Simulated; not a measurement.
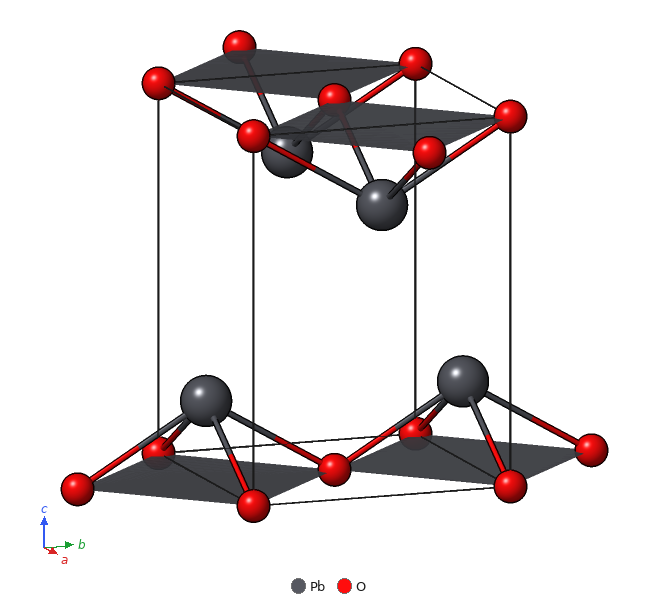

Structure drawing (polyhedral), viewed slightly off an axis. The edges of the conventional unit cell are marked. Some atoms of the next cells are drawn as well.

PbO, space group P4/nmm (No. 129), a = 4.057 Å, b = 4.057 Å, c = 5.597 Å, α = 90.00°, β = 90.00°, γ = 90.00°. The model was built from a structure type known for this compound. Earlier steps of the study may have refined or changed the cell and positions. The program was used for an electronic-structure calculation on it.

This one geometry was computed with an electronic-structure code (DFT, plane waves, PAW) at six levels of theory: LDA, PBEsol, PBE with spin-orbit coupling, HSE06, r2SCAN and PBE.

**Which level gives the highest pressure at this volume, and what does that say about its equilibrium volume?**

Highest: PBE with spin-orbit coupling (-0.1 GPa) and PBE (0.0 GPa), which points to the largest equilibrium volume. Lowest, with the smallest volume: LDA (-5.3 GPa). Levels within 0.5 GPa of each other can't be told apart.

**How does the band gap change with the level of theory?**

LDA: a gap of 1.67 eV on the k-mesh; PBE with spin-orbit coupling: a gap of 1.72 eV on the k-mesh; PBEsol: a gap of 1.73 eV on the k-mesh; PBE: a gap of 1.80 eV, indirect; r2SCAN: a gap of 2.13 eV on the k-mesh; HSE06: a gap of 2.58 eV on the k-mesh.

**Collect the results in a table.**

| level | cutoff (eV) | k-mesh of the run's cell | gap (eV) | pressure (GPa) |
| --- | --- | --- | --- | --- |
| LDA | 420 | 8×8×6 | 1.67 | -5.3 |
| PBEsol | 420 | 8×8×6 | 1.73 | -3.1 |
| PBE with spin-orbit coupling | 420 | 8×8×6 | 1.72 | -0.1 |
| HSE06 | 420 | 4×4×4 | 2.58 | -3.2 |
| r2SCAN | 500 | 8×8×6 | 2.13 | -2.9 |
| PBE | 420 | 8×8×6 | 1.80 | 0.0 |

Gaps are taken on the k-mesh, the band path or extra points of each run.

Wall times with 4 atoms in the input: LDA single point, 4.6 s; PBEsol single point, 4.7 s; r2SCAN single point, 12 s; PBE single point, 32 s; HSE06 single point, 34 s; PBE single point with spin-orbit coupling, 43 s. They ran on 2 threads of Arm Neoverse V1. Launch command: `dft run input.yaml --threads 2 --pin off --max-ram 2662MiB --backend cpu --events-out ev --progress --plain --runs-dir out`. Each time covers all that its run computed. The hosts were shared, so the times are rough. The program was a development build.
